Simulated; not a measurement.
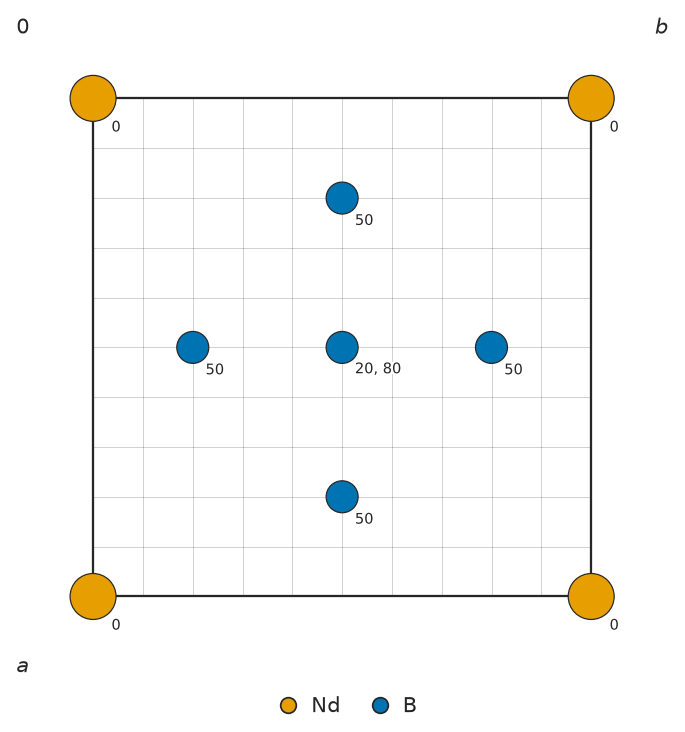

Plan of a unit cell projected along c (a down the page, b across); the numbers are heights in hundredths of c, and atoms on the cell's edges are repeated. The grid marks tenths of a and b. Source: coordinates from a relaxation (final pressure about 3.5 GPa) with the program, DFT, PAW plane waves, r2scan; the starting structure was generated, so it need not be a known form of this composition. All values are computed from the atomic coordinates in the standard setting (tolerance 0.002 Å).

a = 4.116 Å, b = 4.116 Å, c = 4.116 Å, α = 90.00°, β = 90.00°, γ = 90.00°.

### What does the cell contain?

1 Nd, 6 B: NdB6, Z = 1.

### Which space group?

Pm-3m, No. 221, primitive cubic.

### Give the independent sites, coordinates to two places.

| atom | site | symmetry | x | y | z |
| --- | --- | --- | --- | --- | --- |
| Nd | 1a | m-3m | 0.00 | 0.00 | 0.00 |
| B | 6f | 4m.m | 0.20 | 0.50 | 0.50 |

The run behind this (7 atoms in its input) took 6.1 min (wall time) on 2 threads of Intel Xeon Platinum 8488C (Sapphire Rapids), with a peak memory of 0.98 GiB. The host was shared with other jobs. The program was a development build.
